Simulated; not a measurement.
**Si$_{4}$N: density, localisation and related maps**

```
CELL_PARAMETERS angstrom
4.30029 0.00000 0.00000
0.00000 4.30029 0.00000
0.00000 0.00000 9.02874
ATOMIC_POSITIONS crystal
Si 0.00000 0.50000 0.25000
Si 0.50000 0.00000 0.75000
Si 0.50000 0.00000 0.25000
Si 0.00000 0.50000 0.75000
Si 0.00000 0.00000 0.37367
Si 0.50000 0.50000 0.87367
Si 0.00000 0.00000 0.62633
Si 0.50000 0.50000 0.12633
N 0.00000 0.00000 0.00000
N 0.50000 0.50000 0.50000
```

Space group I4/mmm; a structure generated by program, which may or may not match a known phase; spin-polarised.

Level of theory: DFT PBE, scalar-relativistic, plane waves, PAW.

In a PAW calculation such maps are meaningful between the atoms, not at the nuclei.

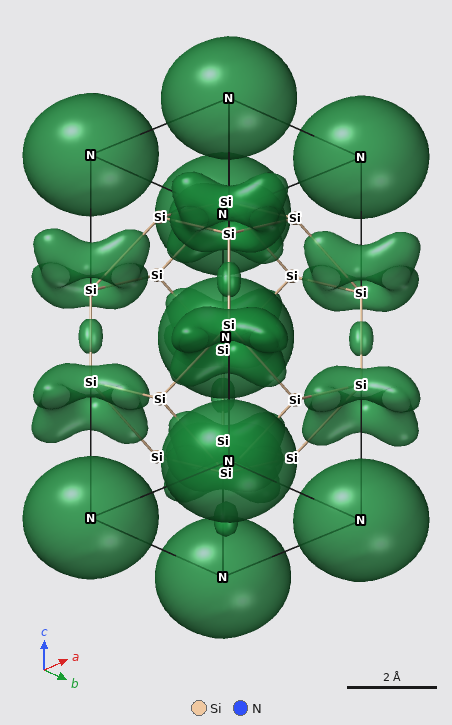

Figure 1. Isosurfaces of the spin density (up minus down) at +0.01 (green) and −0.01 e/Å³ (red), seen at an oblique angle. Sticks mark near contacts.

Where is the spin, and how is it ordered?

Answer. The largest spin moments sit on N: +1.8 μB (×2) in one cell of 10 atoms: parallel main moments, as the calculation's own cell holds one site of this kind. The cell of the calculation (5 atoms) carries 2.0 μB of net spin moment. Only one sign reaches the isovalue.

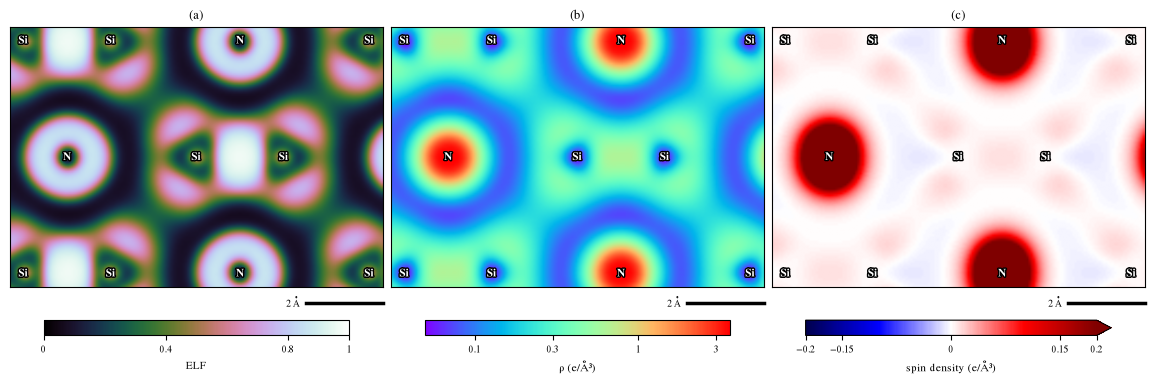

Figure 2. (a) ELF; (b) valence charge density (pseudo); (c) spin density (up minus down) on the (11̄0) plane of the conventional cell.

Interpret the plot.

Answer.
- Atoms in the plane: Si and N.
- Si–Si (2.28 Å): the density is about 0.63 e/Å³ at the midpoint; the ELF peaks at about 0.95 between the atoms.
- Si–N (3.25 Å): the density is about 0.08 e/Å³ at the midpoint; the ELF is about 0.10 at the midpoint; no shared electron pair shows on this line.
- Between the atoms the lowest density in this plane is 0.07 e/Å³.

Does the calculation make it a metal, or give it a gap?

Answer. It is metallic or semimetallic at this level of theory: no gap opens.

Timing: the PBE cell relaxation behind this (5 atoms in its input) took 3.5 min of wall time on one thread of Intel Xeon at 2.7 GHz, with a peak memory of 0.7 GiB. Launch command: `dft run input.yaml --threads 1 --pin off --max-ram 2560MiB --backend cpu --events-out ev --progress --plain --runs-dir out`. The host was shared with other jobs. The program was a development build.
